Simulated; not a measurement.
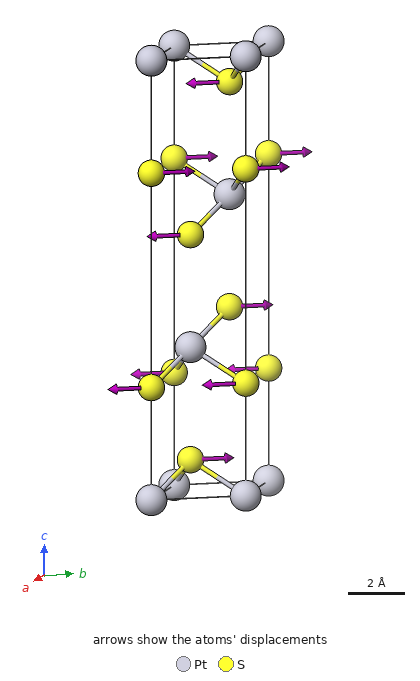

One vibrational mode of solid PtS2 (a generated structure) at the zone centre. Displacements are drawn as purple arrows; their common scale and sign are arbitrary. The picture is a ball-and-stick view of the conventional cell (3 times the calculation's cell), seen slightly off an axis. Lengths and directions refer to the drawn axes.

Theory: DFT PBE+D3(BJ), scalar-relativistic, plane waves, PAW. Set-up: plane-wave cutoff 420 eV; k-point mesh 10 × 10 × 10; occupations fixed; no spin polarisation.

Frequencies are those without the non-analytic (LO–TO) term.

> Give the symmetry, activity and frequency of this mode.

This is the E_g mode (doubly degenerate; one member of the set is drawn) at 292 cm⁻¹, the lowest optical level, Raman-active by symmetry. The Pt atoms stay at rest; atoms of one kind move against one another, with no net shift of their sublattice.

Time and hardware: the PBE+D3(BJ) phonon run behind this took 12 min (wall time) on one thread of Intel Xeon Platinum 8559C (Emerald Rapids), with a peak memory of 1.4 GiB. The host was shared with other jobs. The program was a development build.
